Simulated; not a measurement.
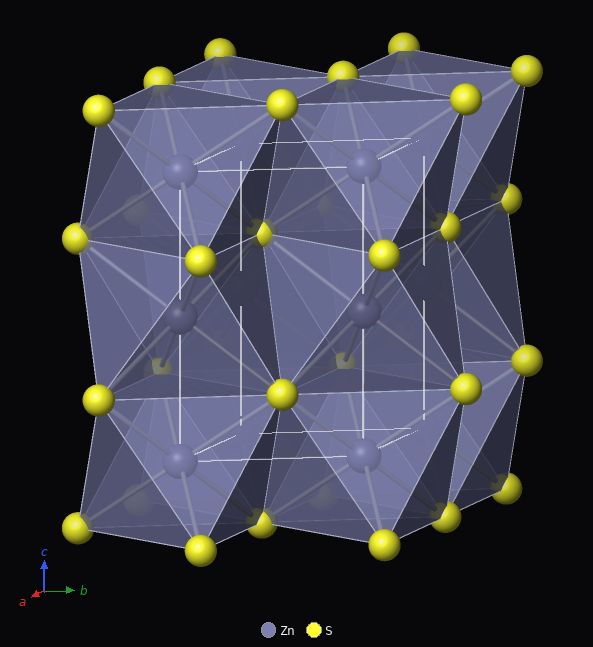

Polyhedral drawing of the structure, looking slightly off an axis. The lines enclose the conventional unit cell; boundary atoms appear with their images. Some neighbours outside the box are added.

ZnS, nickel arsenide (NiAs) type, space group P6_3/mmc (No. 194), a = 3.688 Å, b = 3.688 Å, c = 5.782 Å, α = 90.00°, β = 90.00°, γ = 120.00°. The initial geometry was a structure type filled with these elements by a generator (whether the compound takes this form wasn't checked). The cell was then strained or its atoms displaced on purpose. An electronic-structure calculation with the program was run on it.

This one geometry was computed with an electronic-structure code (DFT, plane waves, PAW) at three levels of theory: r2SCAN, PBE and HSE06. It was relaxed with r2SCAN and then strained.

**Which level gives the highest pressure at this volume, and what does that say about its equilibrium volume?**

Highest: PBE (-0.9 GPa), which points to the largest equilibrium volume. Lowest, with the smallest volume: r2SCAN (-3.2 GPa). Levels within 0.5 GPa of each other can't be told apart.

**How does the band gap change with the level of theory?**

PBE: a gap of 0.62 eV, indirect; r2SCAN: a gap of 1.07 eV, indirect; HSE06: a gap of 1.72 eV, indirect.

**Collect the results in a table.**

| level | cutoff (eV) | k-mesh of the run's cell | gap (eV) | pressure (GPa) |
| --- | --- | --- | --- | --- |
| r2SCAN | 500 | 12×12×4 | 1.07 | -3.2 |
| PBE | 420 | 12×12×4 | 0.62 | -0.9 |
| HSE06 | 420 | 6×6×4 | 1.72 | -2.4 |

Gaps are taken on the k-mesh, the band path or extra points of each run.

Wall times with 4 atoms in the input: PBE single point, 1 s; r2SCAN single point, 2.3 s; HSE06 single point, 38 s. They ran on 4 threads (processor not recorded). Launch command: `dft run input.yaml --threads 4 --pin off --max-ram 3686MiB --backend cpu --events-out ev --progress --plain --runs-dir out`. The times give a sense of scale, and aren't a controlled comparison. The program was a development build.
